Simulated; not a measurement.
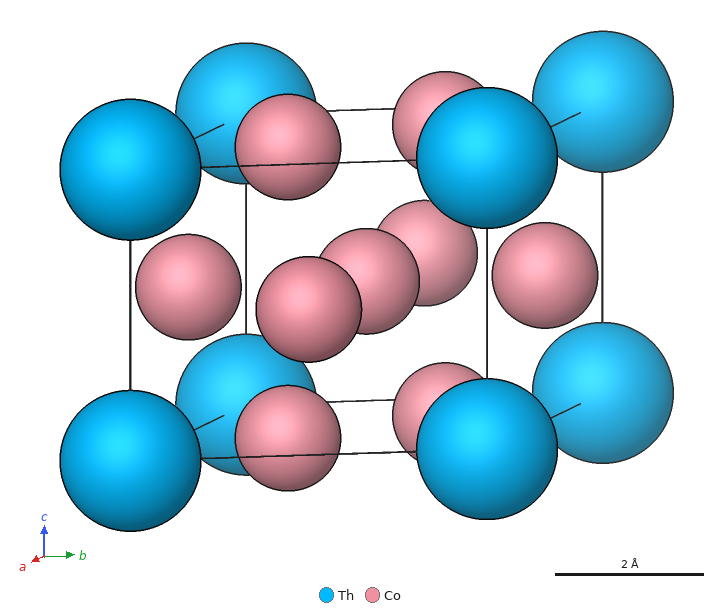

The image is a spheres-only drawing of a crystal, viewed slightly off an axis. The wireframe shows the conventional unit cell.

Question: Which compound is drawn?

Answer: ThCo5. The cell holds 1 Th, 5 Co, counting shared atoms by their share.

Question: State the lattice type.

Answer: Primitive hexagonal.

Question: Which of the 230 space groups is it?

Answer: P6/mmm (No. 191), with Th on 1a, Co on 2c and Co on 3g.

Question: Give the prototype.

Answer: CaCu₅ type.

Source of the structure: a structure type known for this compound. It was relaxed at fixed volume with DFT PBE, scalar-relativistic, plane waves, PAW.

A run of the PBE fixed-volume relaxation behind this (6 atoms in its input) needed 34 s of wall time on 4 threads of Arm Neoverse V2. The host was shared, and the program was a development build.
